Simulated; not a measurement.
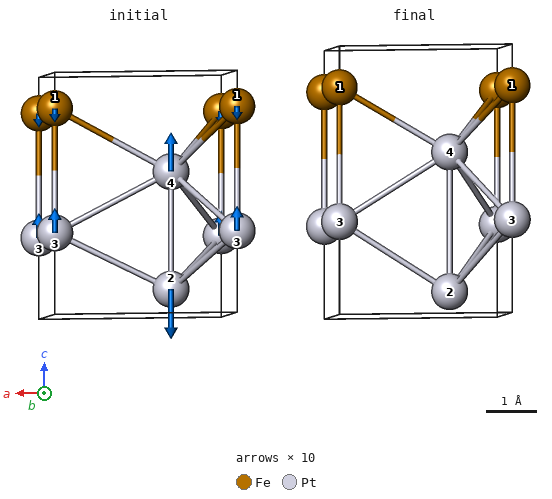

The structure of solid FePt3 (a generated structure, set up in P3m1) (coarse preliminary run) before (left) and after (right) a relaxation, at one scale. The blue arrows give the displacements (the part carried along by the change of the cell is left out), 10 times their true length.

Style: ball-and-stick. Shown: the cell of the calculation, from a free direction.

Method: DFT PBE, scalar-relativistic, plane waves, PAW.

The input:
```yaml
crystal:
  lattice:
    - [4.11124597, 0.0, 0.0]
    - [-2.05562299, 3.56044345, 0.0]
    - [0.0, 0.0, 4.92703669]
  atoms:
    - { symbol: Fe, position: [0.0, 0.0, 0.85129187], spin: 4.0 }
    - { symbol: Pt, position: [0.33333333, 0.66666667, 0.10472949] }
    - { symbol: Pt, position: [0.0, 0.0, 0.33651927] }
    - { symbol: Pt, position: [0.33333333, 0.66666667, 0.59101922] }
basis:
  ecutwfc: 420
kpoints:
  mp_grid: { grid: [6, 6, 4] }
hamiltonian:
  xc: pbe
scf:
  occupations: { method: gaussian, width: 0.1 }
  lower_state_search: "off"
output:
  forces: true
  stress: true
  eigenvalues: true
  populations: true
magnetization:
  spin_polarized: true
relax:
  adjacent_minimum: "off"
  f_tol: 0.04
  max_steps: 70
  cell: { stress_tol: 0.4 }
```

Command:
```bash
dft run input.yaml --threads 4 --pin off --max-ram 8192MiB --backend cpu --events-out ev --progress --plain --runs-dir out
```

Q: What changed between the two?

A: Pt2 moves most relative to the cell: 0.10 Å along −c. Largest moves by element: Pt 0.10 Å, Fe 0.03 Å. Cell: a = b 4.111 → 3.897 Å (−5.2 %), c 4.927 → 5.467 Å (+11.0 %). Volume −0.3 %. Some distances before and after: Pt2–Pt4 2.396 → 2.842 Å, Fe1–Pt3 2.391 → 2.733 Å, Fe1–Pt3 (another image) 2.536 → 2.734 Å, Pt2–Pt4 (another image) 2.531 → 2.625 Å. The space group (tolerance 0.01 Å) goes from P3m1 (No. 156) to P-6m2 (No. 187). The energy falls by 220 meV per atom in 5 accepted moves (6 points after the start). Largest force component: 3.2 eV/Å at the start, 0.007 eV/Å at the end. Pressure: 11.30 GPa at the start and 0.08 GPa at the end. At 1 point the geometry stayed and the basis and grid were re-selected for the new cell (energy shift of 1.2 meV per atom at most each time).

The PBE cell relaxation behind this (4 atoms in its input) took 38 s of wall time on 4 threads of Intel Xeon Platinum 8488C (Sapphire Rapids), with a peak memory of 0.53 GiB. The host was shared with other jobs. The program was a development build.
